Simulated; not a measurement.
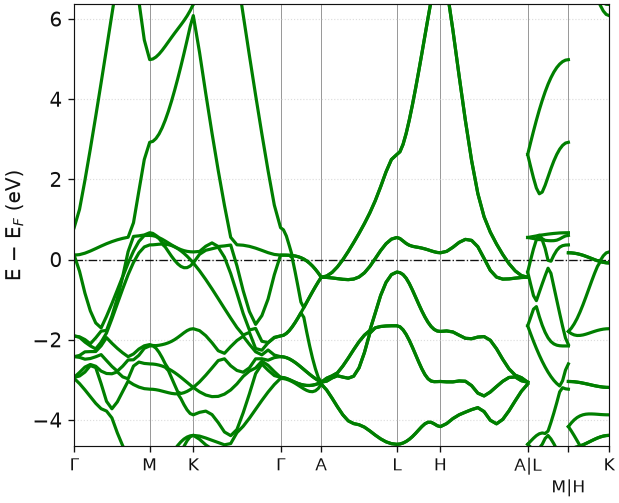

Band structure. Energies are counted from the Fermi level.

**Which of these calculations gave it?**
A. Rb, space group P6_3/mmc, 2 atoms in the cell, hcp type; HSE06
B. Sr, space group Fm-3m, 1 atom in the cell, fcc type; r2SCAN
C. Rh, space group P6_3/mmc (No. 194), 2 atoms in the cell, hcp type; PBE
D. Zn, space group Im-3m (No. 229), 1 atom in the cell, bcc type; PBE+SOC

C. A metal: 5 bands cross the Fermi level along this path. Bands cross the Fermi level on Γ–M, M–K, K–Γ, Γ–A, A–L, H–A, L–M and H–K, and not on L–H. At Γ the nearest levels lie 1.91 eV below and 0.11 eV above the Fermi level. A hexagonal (primitive) lattice: the path Γ–M–K–Γ–A–L–H–A|L–M|H–K runs through the special points of its Brillouin zone.

Method: DFT PBE, scalar-relativistic, plane waves, PAW, no spin polarisation, 18×18×10 k mesh, Gaussian smearing of 0.05 eV.

Cost: 4 timed runs behind this needed 14 s to 8.9 min of wall time each, on 2 to 4 threads (processor not recorded). Among them: r2SCAN single point, 14 s on 2 threads; HSE06 single point (2 atoms), 8.9 min on 4 threads. This isn't a like-for-like benchmark. The program was a development build.
